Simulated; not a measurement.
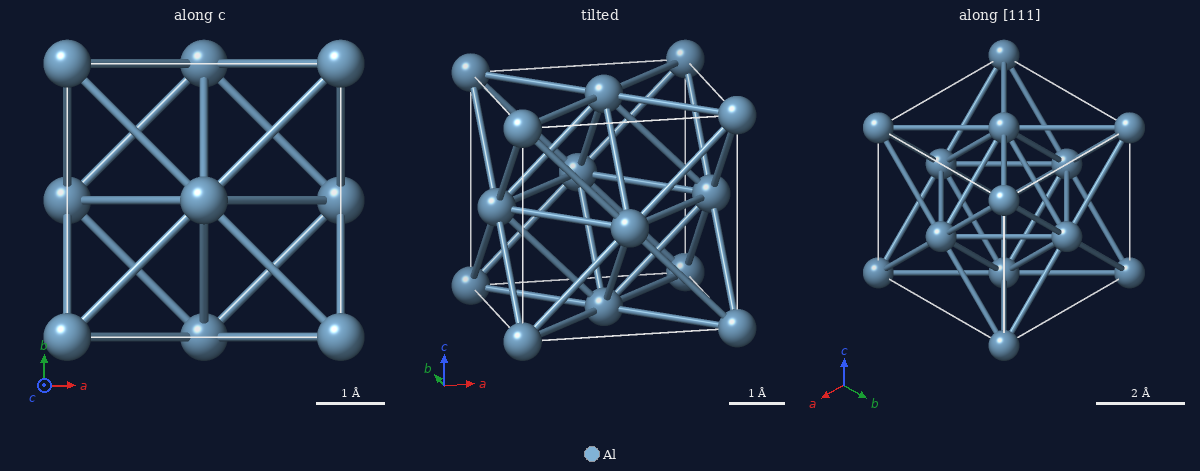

Drawn in the ball-and-stick manner and seen along the c axis, slightly off an axis and along [111]. The parallelepiped is the conventional unit cell.

Contacts drawn as bonds: Al–Al up to 2.95 Å (cut-off distances).

How many atoms belong to the cell?

Answer. 4 (aluminium), counting shared atoms by their share.

Give the crystal system and centring.

Answer. Face-centred cubic.

How far does the bonding extend?

Answer. The bonds build a three-dimensional framework.

Its origin is the standard structure of this element. The cell was then set to another volume. A calculation with the program used it as input.

Timing: the PBE single point behind this took 0.45 s of wall time on 8 threads of Intel Xeon Platinum 8259CL (Skylake/Cascade Lake), with a peak memory of 0.31 GiB. The host was shared with other jobs. The program was a development build.
